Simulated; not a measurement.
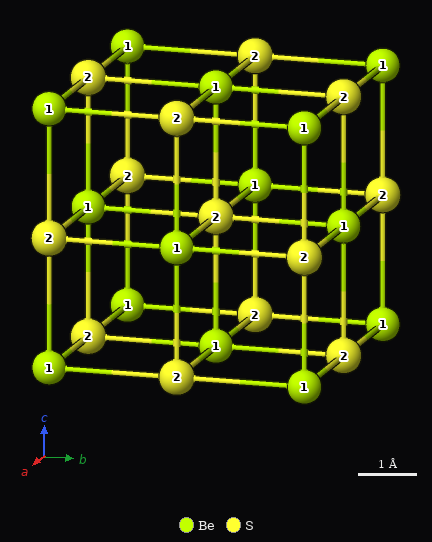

**Figure 1.** The input geometry (ball-and-stick view of the cell 4 times as large as that of the calculation, set on its symmetry axes, seen slightly off an axis; atoms are numbered from 1 in the order of the input). Near neighbours in the crystal (not all of them lie inside the picture): Be has 6 S at 2.31 Å; S has 6 Be at 2.31 Å.

**Run report: BeS, band-structure calculation**

The run: band-structure calculation of BeS (2 atoms in the cell). Method and program: DFT, LDA, all-electron LAPW, scalar-relativistic, no spin polarisation.

It belongs to a series of runs on one base structure; here: functional lda. Figures and captions count atoms from 1; the log counts them from 0 in places.

Input file:
```yaml
crystal:
  lattice:
    - [0.0, 2.3144614809, 2.3144614809]
    - [2.3144614809, 0.0, 2.3144614809]
    - [2.3144614809, 2.3144614809, 0.0]
  atoms:
    - { symbol: Be, position: [0.0, 0.0, 0.0] }
    - { symbol: S, position: [0.5, 0.5, 0.5] }
kpoints:
  mp_grid: { grid: [13, 13, 13] }
  band_path:
    path:
      - [0.0, 0.0, 0.0]
      - [0.5, 0.0, 0.5]
      - [0.625, 0.25, 0.625]
      - [0.375, 0.375, 0.75]
      - [0.0, 0.0, 0.0]
      - [0.5, 0.5, 0.5]
      - [0.5, 0.25, 0.75]
      - [0.5, 0.0, 0.5]
    npoints: 5
scf:
  occupations: { method: fermi_dirac, width: 0.08 }
hamiltonian:
  xc: lda
  pseudopotentials: { kind: all_electron, lapw: { basis_error: 0.001 } }
output:
  forces: true
  stress: true
  eigenvalues: true
```

Launched with:
```bash
dft run input.yaml --threads 1 --pin off --max-ram 2048MiB --backend cpu --events-out ev --progress --plain --runs-dir out
```

The program's output:
```
LAPW: plane waves up to 6.926 Å⁻¹, error target 1.0e-3 eV per atom; small_component_spin mean_spin; Be in spheres of 1.025 Å, 4 of its electrons in bands, Dirac shells []; S in spheres of 1.290 Å, 14 of its electrons in bands, Dirac shells [] (how accurate: hamiltonian.pseudopotentials.lapw.basis_error, Limitations)
Engine: dft, aarch64-unknown-linux-gnu
Pseudopotentials: kind: all_electron
Pseudopotential: Be, LAPW, valence charge 4, lapw/all_electron/scalar/gaussian/Be, Koelling and Harmon's equation, gaussian nucleus
Pseudopotential: S, LAPW, valence charge 14, lapw/all_electron/scalar/gaussian/S, Koelling and Harmon's equation, gaussian nucleus
Functional definition: SPW92
  exchange = slater_x
  correlation = pw_c
Crystal: 2 atoms, lattice volume = 24.796 Å³
Basis set: ecut = 182.75563839461086 eV, 137 PW (Γ), exchange–correlation at level 2
Bands: 13, of which v1, the nominal top of the filled ones, is band 9 counted from 1 (8 counted from 0)
Symmetry: 48 space group operations
Space group: Fm-3m (ITA 225), of the structure as read, at distance tolerance 2.9e-5 Å
k-points: 84 of 2197
Non-local potential: Be, projectors of the file, none
Non-local potential: S, projectors of the file, none
Initial density: superposition of atomic densities (chi_scale 0.1, normalization cell, long waves kept (reshape's long-wave potential 0.00 eV rms))
Initial wavefunctions: plane waves of lowest kinetic energy (no species holds an atomic orbital)
Functional: x = slater, c = lda
iter 1 solved again at ethr=1.32e-3 eV; its pass at ethr=1.00e-1 eV (dr2=2.38e-1 eV) is discarded
SCF iter   1: F=—  HF=-11228.943978 eV  |F-HF|=—  |Δ(HF+E_count)|=         —  Δρ=2.87e-2  dr2=2.38e-1  ethr=1.32e-3  ⟨swp⟩=2.0  Hψ=7843  notcnv=0
preconditioner: auto → none  [insulator: Δε(μ)=1.413 eV  Ē_g=12.692 eV  σ=0.080 eV  W_gap=1.00  n_scr=8 (ndim 8)  ℏωp=21.1 eV  f_vac=0.000  D(μ)=0.00/eV (n_scr^D=0)  ε∞_Penn≈3.8]
iter 2 solved again at ethr=5.99e-5 eV; its pass at ethr=1.32e-3 eV (dr2=1.08e-2 eV) is discarded
SCF iter   2: F=—  HF=-11228.860162 eV  |F-HF|=—  |Δ(HF+E_count)|=   8.38e-2  Δρ=7.63e-3  dr2=1.08e-2  ethr=5.99e-5  ⟨swp⟩=2.0  Hψ=5469  notcnv=0
SCF iter   3: F=—  HF=-11228.858782 eV  |F-HF|=—  |Δ(HF+E_count)|=         —  Δρ=3.86e-3  dr2=3.26e-3  ethr=5.99e-5  ⟨swp⟩=2.0  Hψ=2944  notcnv=0
the basis was enlarged: its passes take 1.2 MiB over the memory plan, 1 of 1 planned eigensolver slots
SCF iter   4: F=—  HF=-11228.858834 eV  |F-HF|=—  |Δ(HF+E_count)|=   5.18e-5  Δρ=1.40e-4  dr2=3.31e-6  ethr=1.81e-5  ⟨swp⟩=2.0  Hψ=2942  notcnv=0
SCF iter   5: F=-11228.858834 eV  HF=-11228.858834 eV  |F-HF|=4.98e-9  |Δ(HF+E_count)|=   1.37e-7  Δρ=1.39e-5  dr2=3.93e-8  ethr=1.84e-8  ⟨swp⟩=2.1  Hψ=2948  notcnv=0
SCF 1 converged in 5 iterations: F = -11228.858834 eV  dr2 = 3.93e-8
NSCF: frozen V_eff on 36 k-points
SCF converged after 5 iterations
Free energy (F): -11228.858834 eV
Harris-Foulkes:  -11228.858834 eV  (|F-HF|=4.98e-9)
Internal energy: -11228.858800 eV  (E = F + TS)
E sigma→0 (E₀):  -11228.858817 eV
Entropy (-TS):   -0.000035 eV (-0.017 meV/atom)
Fermi energy:    9.226217 eV
--- Per-component energies (eV) ---
  E_band       = -1395.253699
  E_kinetic    = 11260.629161
  E_xc         = -738.981007
  E_electrostatic = -21750.506954  (all electrons and nuclei)
  E_smearing   = -0.000035  (= −TS)
  E_closure    = 0.000000  (closes the sum)
  E_atoms      = -11218.736912  (free atoms, spherical and without spin; not in F)
  Σ components = -11228.858834   (vs F -11228.858834, Δ=0.00e0)
  Basis errors (estimates in eV, not in F): energy 5.9e-4 per atom: plane waves 5.8e-4 (3.3e-4 summed), levels above the bands 1.9e-46, relativity 9.4e-10, radial functions 1.2e-5, core shells 2.2e-15; eigenvalues (radial functions only) 1.0e-5; not estimated: angular momenta, meshes, grids; target (lapw.basis_error) 1.0e-3; muffin-tin radii Be 1.025 Å, S 1.290 Å
--- Forces (eV/Å), atoms counted from 1 ---
  atom   1  Be    -0.00000000     0.00000000    -0.00000000
  atom   2  S      0.00000000    -0.00000000    -0.00000000
  max |Σ_I F_I| component: 1.19e-30 eV/Å
--- Stress (GPa, compression-positive) ---
       -5.189076      -0.000000       0.000000
       -0.000000      -5.189076       0.000000
        0.000000       0.000000      -5.189076
  P = ⅓ Tr σ = -5.1891 GPa (-51.891 kbar)
--- Band table (eV; the first three rows and the last of 84) ---
  k-point 0: bands = ["-195.2385", "-140.9263", "-140.9263", "-140.9263", "-90.9904", "-6.4244", "8.3497", "8.3497", "8.3497", "13.8914", "17.3525", "17.3525", "17.3525"]
  k-point 1: bands = ["-195.2385", "-140.9263", "-140.9263", "-140.9263", "-90.9904", "-6.3365", "7.7730", "8.3239", "8.3239", "14.1701", "16.9960", "17.0383", "17.0383"]
  k-point 2: bands = ["-195.2385", "-140.9263", "-140.9263", "-140.9263", "-90.9903", "-6.0778", "6.4594", "8.2617", "8.2617", "14.2713", "15.7672", "15.7672", "17.1471"]
  k-point 83: bands = ["-195.2385", "-140.9264", "-140.9264", "-140.9264", "-90.9902", "-3.1059", "2.9609", "3.4166", "4.8692", "13.2474", "14.2566", "17.2669", "18.4945"]
```

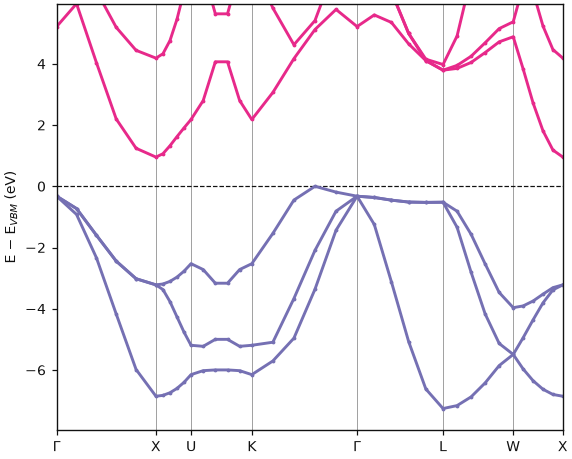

**Figure 2.** Band structure along Γ–X–U–K–Γ–L–W–X, with energies from the valence-band top. There is a gap of 0.95 eV on this path, indirect, from between K and Γ to X.

Results in brief:

| quantity | value |
| --- | --- |
| outcome | converged |
| space group (tolerance 0.01 Å) | Fm-3m (225) |
| electrons in bands | 18 |
| free energy | −11228.8588 eV |
| Fermi energy | 9.226 eV |
| pressure | −5.19 GPa |
| electronic character | gap of 0.95 eV |
| largest force (length of the vector) | under 0.001 eV/Å |
| hardware | 1 thread of Arm Neoverse V1, 24 GiB of memory available, shared host |
| wall time | 4.9 s |
| peak memory | 0.25 GiB |

The cell is under a tension of 5.2 GPa at this level, so it is not at its volume of zero pressure.
